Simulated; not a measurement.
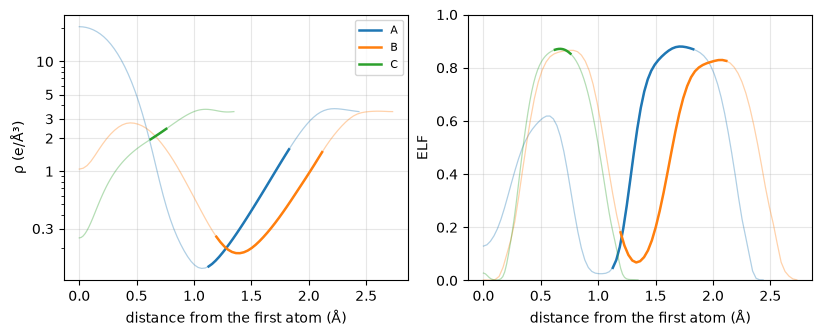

NaSr4B3N6. Valence pseudo-density and electron localisation function along straight lines between neighbouring atoms. Thin, pale parts lie inside the atomic spheres.

Space group Im-3m; not relaxed (largest force 0.3 eV/Å).

Theory: DFT, r2SCAN, plane-wave PAW, default files, scalar-relativistic.

In a PAW calculation such maps are meaningful between the atoms, not at the nuclei.

```cif
data_structure
_symmetry_space_group_name_H-M 'P 1'
_symmetry_Int_Tables_number 1
_cell_length_a 7.5680
_cell_length_b 7.5680
_cell_length_c 7.5680
_cell_angle_alpha 90.000
_cell_angle_beta 90.000
_cell_angle_gamma 90.000
_cell_volume 433.45
loop_
_atom_site_label
_atom_site_type_symbol
_atom_site_fract_x
_atom_site_fract_y
_atom_site_fract_z
_atom_site_occupancy
Na1 Na 0.00000 0.00000 0.00000 1
Na2 Na 0.50000 0.50000 0.50000 1
Sr1 Sr 0.25000 0.25000 0.25000 1
Sr2 Sr 0.75000 0.75000 0.75000 1
Sr3 Sr 0.75000 0.25000 0.25000 1
Sr4 Sr 0.25000 0.75000 0.75000 1
Sr5 Sr 0.25000 0.25000 0.75000 1
Sr6 Sr 0.75000 0.75000 0.25000 1
Sr7 Sr 0.25000 0.75000 0.25000 1
Sr8 Sr 0.75000 0.25000 0.75000 1
B1 B 0.50000 0.00000 0.00000 1
B2 B 0.00000 0.50000 0.50000 1
B3 B 0.00000 0.50000 0.00000 1
B4 B 0.50000 0.00000 0.50000 1
B5 B 0.00000 0.00000 0.50000 1
B6 B 0.50000 0.50000 0.00000 1
N1 N 0.32199 0.00000 0.00000 1
N2 N 0.82199 0.50000 0.50000 1
N3 N 0.00000 0.32199 0.00000 1
N4 N 0.50000 0.82199 0.50000 1
N5 N 0.67801 0.00000 0.00000 1
N6 N 0.17801 0.50000 0.50000 1
N7 N 0.00000 0.67801 0.00000 1
N8 N 0.50000 0.17801 0.50000 1
N9 N 0.00000 0.00000 0.32199 1
N10 N 0.50000 0.50000 0.82199 1
N11 N 0.00000 0.00000 0.67801 1
N12 N 0.50000 0.50000 0.17801 1
```

### Which curve belongs to which contact (B–N, Na–N and Sr–N)? The first atom named is at distance zero.

Curve A: Na–N (2.44 Å): ρ is about 0.17 e/Å³ halfway; the ELF peaks at about 0.90 in the valence shell of N, 0.7 Å from its nucleus, and is about 0.20 at the midpoint; a largely ionic contact. Curve B: Sr–N (2.73 Å): ρ is about 0.18 e/Å³ halfway; the ELF is about 0.05 at the midpoint: a largely ionic contact. Curve C: B–N (1.35 Å): ρ at the midpoint is about 2.1 e/Å³; the ELF peaks at about 0.85 between the atoms.

The run behind this (14 atoms in its input) took 12 s of wall time on one thread (processor not recorded). Command: `dft run input.yaml --threads 1 --pin off --max-ram 2560MiB --backend cpu --events-out ev --progress --plain --runs-dir out`. The program was a development build.
